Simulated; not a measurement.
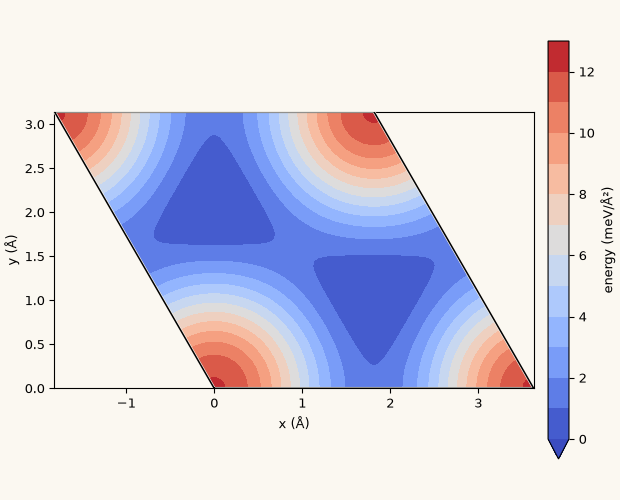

A bilayer of two NbTe₂ sheets of the 1H type (6 atoms in the cell). The upper layer of a bilayer is slid over the lower one; relaxed at each slide: nothing; the origin of the map has Te6 above Te2; the distance between the facing planes is held at 3.48 Å. Places are given modulo a cell vector. The map is drawn in real space over the plane of the slide. The scan uses a 6 × 6 grid; 7 points were computed and 29 follow by symmetry. Energies are in meV/Å², from the lowest grid point. At a held distance the lowest stacking need not be the one that binds best once the distance relaxes. Method: DFT PBE+D3(BJ), scalar-relativistic, plane waves, PAW. Settings: cutoff 420 eV, k-mesh 9×9×1, gaussian smearing 0.1 eV, no spin polarisation.

In the figure: filled contours, the outline of one cell of the plane. Between grid points the surface is interpolated.

The lowest grid point is at (2/6, 4/6) of the cell vectors; the map holds 2 wells of about this depth. The highest grid point, (0/6, 0/6) of the cell vectors, lies 12.1 meV/Å² above the lowest. On the interpolated surface the easiest way out of the lowest well to a well of about the same depth near (4/6, 2/6) of the cell vectors passes a barrier of about 1.1 meV/Å². Facing atoms of the upper layer at the lowest point: Te above a hollow, the Nb behind them above Te; at the highest: Te above Te, the Nb behind them above Nb.

The scan is repeated with relaxation at each point (the heights of all atoms); all else is set up alike. 

> What will the new map look like?

The lowest place stays at (2/6, 4/6) of the cell vectors. The span from the lowest to the highest grid point grows from 12.1 to 15.2 meV/Å². The easiest pass out of the lowest well goes from about 1.1 to about 2.6 meV/Å² on the interpolated surfaces. In the new map: facing atoms of the upper layer at the lowest point: Te above a hollow, the Nb behind them above Te; at the highest: Te above Te, the Nb behind them above Nb. The relaxed distance between the facing planes is 3.04 Å at the lowest and 3.64 Å at the highest point.

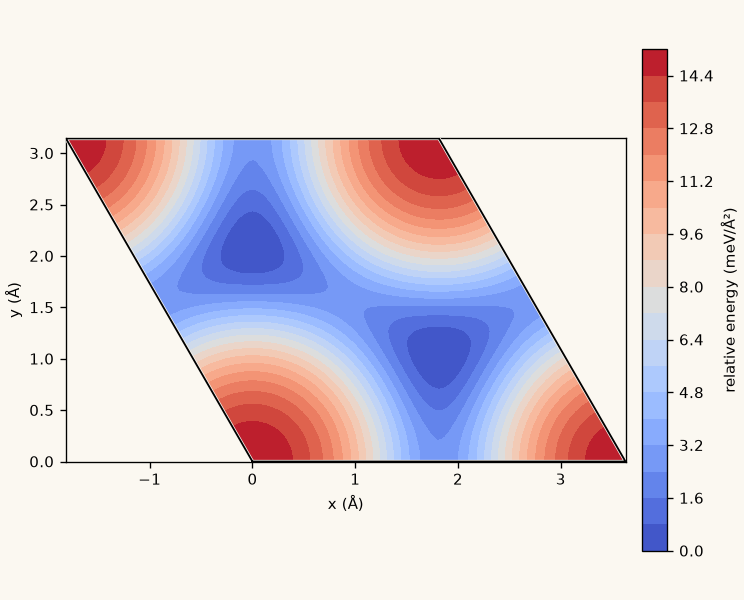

The map after the change, on a colour scale of its own. Drawn: filled contours, the outline of one cell of the plane. Between grid points the surface is interpolated.

Of two timed runs behind this (inputs of 6 atoms), the shorter needed 92 s of wall time and the longer 14 min, on one thread of AMD EPYC 9R45 (Zen 5) or Intel Xeon 6975P-C (Granite Rapids). Launch command: `dft run input.yaml --threads 1 --pin off --max-ram 3072MiB --backend cpu --events-out ev --progress --plain --runs-dir out`. The hosts were shared with other jobs. The program was a development build.
